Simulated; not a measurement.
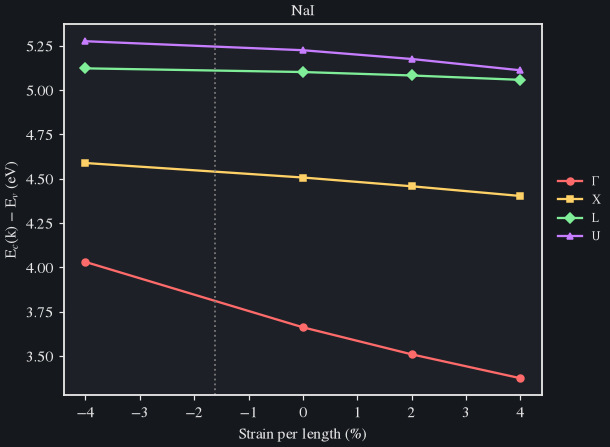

Lowest conduction level at each named k point, counted from the valence-band top at Γ. The names follow the standardised cell of this lattice; in reduced coordinates of the cell that was run, X is (0.5, 0, 0.5), L is (0.5, 0.5, 0.5) and U is (0.625, 0.25, 0.625). One run is left out (dotted line).

System: rocksalt NaI, space group Fm-3m, 2 atoms in the primitive cell, relaxed with r2SCAN; unstrained, cubic a = 6.459 Å. All lengths are scaled by the strain listed; symmetry fixes the atoms. Points keep the names and reduced coordinates of the unstrained primitive cell. PBE, built-in PAW set, no spin polarisation, no spin-orbit coupling, 8×8×8 k mesh, 420 eV cutoff, Fermi-Dirac smearing of 0.02 eV.

| strain | Γ (eV) | X (eV) | L (eV) | U (eV) |
| --- | --- | --- | --- | --- |
| −4 % | 4.03 | 4.59 | 5.12 | 5.27 |
| 0 % | 3.66 | 4.51 | 5.10 | 5.22 |
| +2 % | 3.51 | 4.46 | 5.08 | 5.17 |
| +4 % | 3.37 | 4.40 | 5.06 | 5.11 |

> Fill in the row for −1.61 %.

Fits through the other points give 3.80 eV at Γ (a parabola), 4.54 eV at X (a straight line), 5.11 eV at L (a straight line) and 5.25 eV at U (a parabola). The run itself gives 3.80, 4.54, 5.11 and 5.25 eV, within 0.01 eV of the estimates.

> Which of these conduction levels is lowest, and does that change?

The lowest is the one at Γ, over the whole range, so among these points the gap stays direct.

> How fast do the levels move with strain?

Straight lines through the points have slopes of −82 at Γ, −23 at X, −8 at L and −21 at U (meV for each 1 % of strain).

Spin-orbit coupling is left out, which matters for I. LDA, GGA and most meta-GGA functionals understate gaps.

Cost: 5 timed runs behind this (PBE single point; inputs of 2 atoms) took 0.97 to 1.7 s of wall time each (median 1.3 s), on 2 to 4 threads of AMD EPYC (Zen 3) or Arm Neoverse V2 (where recorded). Launch command of the longest: `dft run input.yaml --threads 4 --pin off --max-ram 4608MiB --backend cpu --events-out ev --progress --plain --runs-dir out`. Some hosts were shared with other jobs. The program was a development build.
